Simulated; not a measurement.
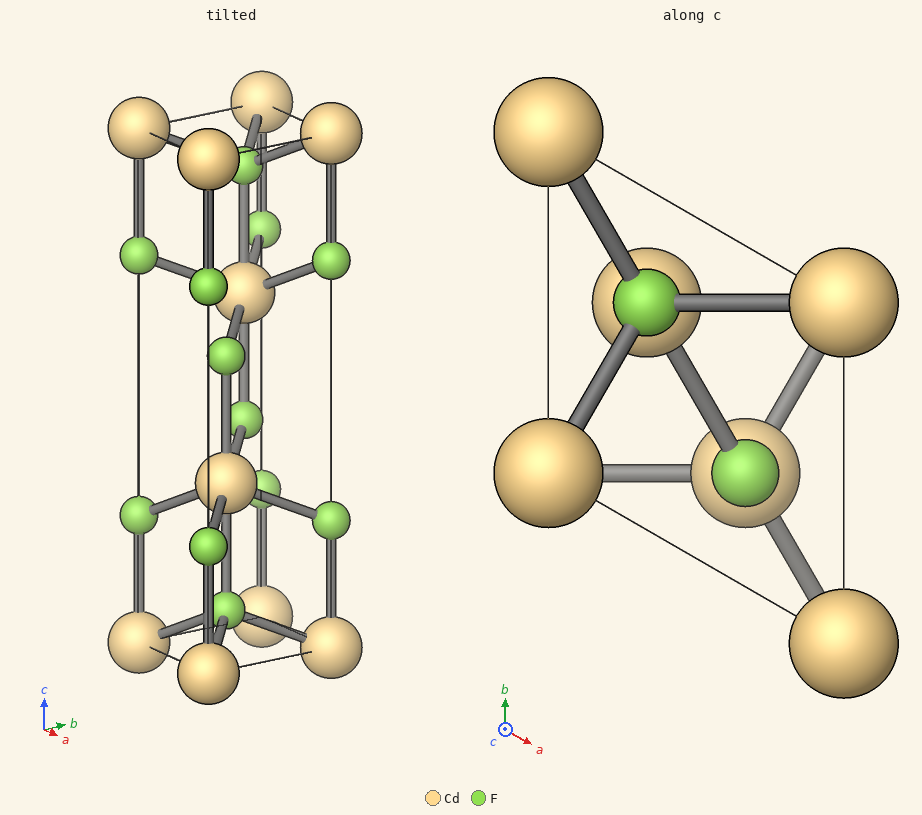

We look at a ball-and-stick model of the crystal slightly off an axis and along the c axis. The edges of the conventional unit cell are marked.

CdF₂, space group R-3m (No. 166), a = 3.674 Å, b = 3.674 Å, c = 9.847 Å, α = 90.00°, β = 90.00°, γ = 120.00°. Source of the structure: a structure type filled with these elements by a generator (whether the compound takes this form wasn't checked). The cell was then strained or its atoms displaced on purpose. A calculation with the program used it as input.

This one geometry was computed with an electronic-structure code (DFT, plane waves, PAW) at three levels of theory: r2SCAN, HSE06 and PBE. It was relaxed with r2SCAN and then strained.

Which level gives the highest pressure at this volume, and what does that say about its equilibrium volume?

Answer. Highest: PBE (8.3 GPa), which points to the largest equilibrium volume. Lowest, with the smallest volume: r2SCAN (2.8 GPa). Levels within 0.5 GPa of each other can't be told apart.

How does the band gap change with the level of theory?

Answer. PBE: a gap of 3.18 eV, indirect; r2SCAN: a gap of 3.87 eV, indirect; HSE06: a gap of 5.29 eV, indirect.

Collect the results in a table.

Answer.
| level | cutoff (eV) | k-mesh of the run's cell | gap (eV) | pressure (GPa) |
| --- | --- | --- | --- | --- |
| r2SCAN | 500 | 8×8×8 | 3.87 | 2.8 |
| HSE06 | 420 | 6×6×6 | 5.29 | 4.5 |
| PBE | 420 | 8×8×8 | 3.18 | 8.3 |

Gaps are taken on the k-mesh, the band path or extra points of each run.

Wall times with 3 atoms in the input: PBE single point, 1.6 s; r2SCAN single point, 3.8 s; HSE06 single point, 52 s. They ran on 4 threads of Arm Neoverse N1. Launch command: `dft run input.yaml --threads 4 --pin off --max-ram 3686MiB --backend cpu --events-out ev --progress --plain --runs-dir out`. Each time covers all that its run computed. The hosts were shared, so the times are rough. The program was a development build.
